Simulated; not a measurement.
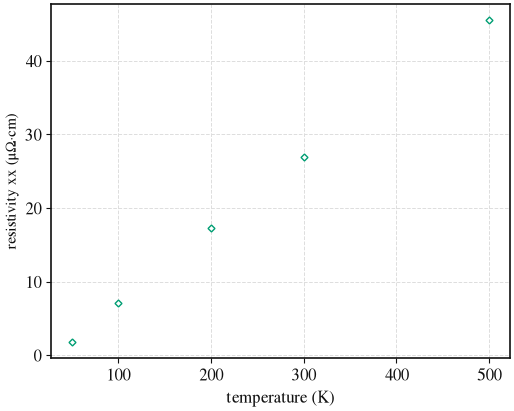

Figure. Resistivity xx against temperature for YS, space group Fm-3m (No. 225) (cell built by us, not taken from a database).

The resistivity zz equals the resistivity xx.

The resistivity xx rises from 1.8 μΩ·cm at temperature 50 K to 45.5 μΩ·cm at 500 K. The transport lambda xx is 1.05. The transport lambda zz is 1.05. The plasma energy xx is 6.62 eV. The plasma energy zz is 6.62 eV.

Computed with an electronic-structure code: plane-wave density functional theory, PAW datasets, Methfessel-Paxton smearing 0.2 eV: resistivity and Hall coefficient from the Boltzmann equation with scattering by harmonic phonons alone, displaced supercell. Level: PBE, no spin polarisation.

- PAW set: soft_2
- wave cutoff: 420 eV
- k mesh: 10×10×10
- supercell: (2, 2, 2)
- fine mesh: 20×20×20

Starting cell:
```
Y S
1.0
     0.00000    2.76479    2.76479
     2.76479    0.00000    2.76479
     2.76479    2.76479    0.00000
Y S
1 1
Cartesian
  2.7648 2.7648 2.7648
  0.0000 0.0000 0.0000
```

Limits of the calculation: not converged in the fine mesh; small supercell, couplings not converged in it.

Time and hardware: the PBE phonon run behind this took 33 s of wall time on 8 threads of Intel Xeon Platinum 8488C (Sapphire Rapids), with a peak memory of 1.9 GiB. The host was shared, so the time is rough. The program was a development build.
